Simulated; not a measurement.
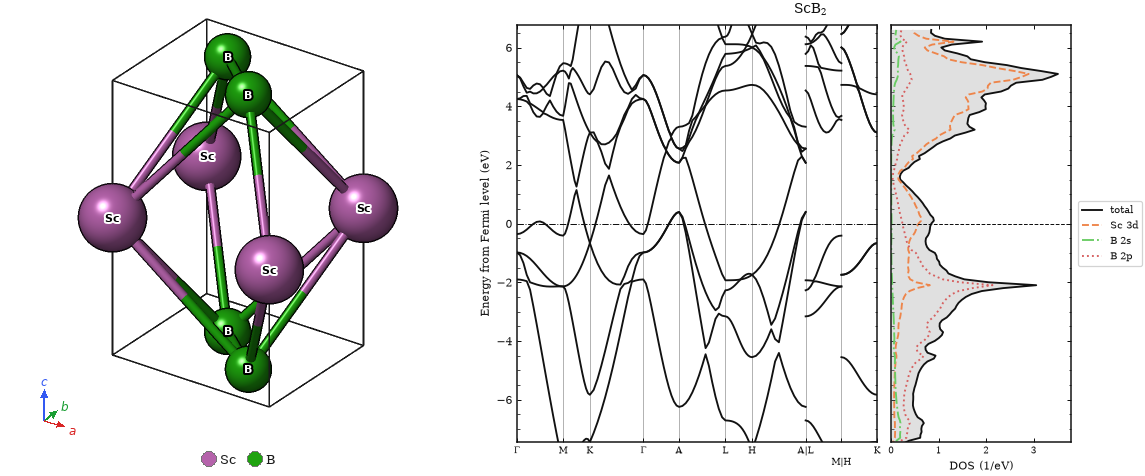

Band structure and density of states, beside the structure. Energies are counted from the Fermi level. The partial curves are projected on Löwdin-orthogonalised atomic shells.

Structure: ScB₂, space group P6/mmm, 3 atoms in the cell.

Computed with an electronic-structure code: DFT r2SCAN, scalar-relativistic, plane waves, PAW, no spin polarisation, 18×18×14 k mesh, 500 eV cutoff.

### Metal, semiconductor or insulator?

A metal: 3 bands cross the Fermi level along this path.

### On which lines of the path do bands cross the Fermi level?

Bands cross the Fermi level on Γ–M, M–K, K–Γ, Γ–A, A–L and H–A, and not on L–H, L–M and H–K.

### What carries the states at the Fermi level?

By projected weight, the states within 0.3 eV of the Fermi level are Sc 3d (70 %) and B 2p (30 %).

### What is the density of states at the Fermi level?

The density of states at the Fermi level is about 0.85 per eV and cell (mean within 0.25 eV), or 0.28 per atom.

The structure is an invented one, so it need not be a known or stable phase.

The r2SCAN single point behind this (3 atoms in its input) took 28 s (wall time) on one thread of Intel Xeon 6975P-C (Granite Rapids), with a peak memory of 0.55 GiB. The host was shared, so the time is rough. The program was a development build.
